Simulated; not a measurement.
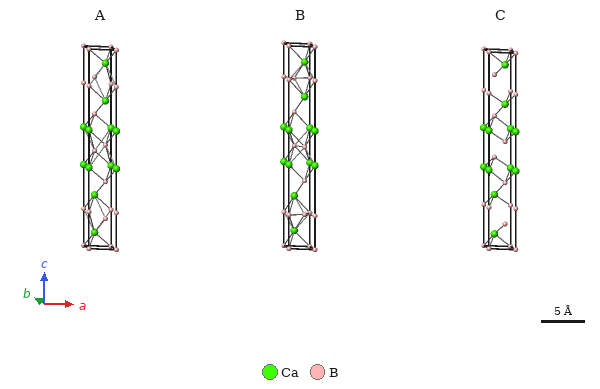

3 geometries from one relaxation of crystalline Ca₂B₃ (built on the tetradymite_166 type) (coarse preliminary run), in shuffled order. Style: ball-and-stick. Shown: the conventional cell (3 times the calculation's cell), slightly off an axis. Lengths and directions refer to the drawn axes.

Case: tetradymite type (R-3m, No. 166).

All numbers below come from DFT PBE, scalar-relativistic, plane waves, PAW. Settings: plane-wave cutoff 420 eV; k-point mesh 6 × 6 × 6; occupations gaussian; smearing width 0.1 eV; no spin polarisation; cell and atoms relaxed; force threshold 0.04 eV/Å; at most 70 steps.

Q: Order the frames from highest to lowest energy.

A: C, A, B. They are steps 0, 3, 9, at +1601 meV per atom, +512 meV per atom relative to the last. The largest moves relative to the cell, 1.04 Å, are those of B atoms. Largest moves by element: B 1.04 Å, Ca 0.35 Å. The volume changes by −3.0 %, with a = b 3.372 → 3.270 Å (−3.0 %), c 23.444 → 24.178 Å (+3.1 %). Among the contacts that change: B–Ca 3.873 → 2.797 Å, B–B 2.797 → 1.888 Å, B–Ca 2.363 → 2.803 Å, B–Ca 2.496 → 2.723 Å. New near contacts form: B–B (2.80 → 1.89 Å), B–Ca (3.87 → 2.80 Å). Among the angles between lasting bonds that change: Ca–B–Ca 91.0° → 71.4°, B–Ca–B 91.0° → 71.4°, B–Ca–B 91.9° → 107.4°. The space group stays R-3m (No. 166). Over 8 accepted moves (9 points after the start) the energy falls by 1601 meV per atom. The largest force component goes from 4.7 to 0.017 eV/Å. The pressure goes from 19.10 to −0.03 GPa. At 1 point the geometry stayed and the basis and grid were re-selected for the new cell (energy shift of 0.1 meV per atom at most each time).

Time and hardware: the PBE cell relaxation behind this (5 atoms in its input) took 34 s of wall time on one thread of Arm Neoverse V1, with a peak memory of 0.35 GiB. Command: `dft run input.yaml --threads 1 --pin off --max-ram 2560MiB --backend cpu --events-out ev --progress --plain --runs-dir out`. The host was shared, so the time is rough. The program was a development build.
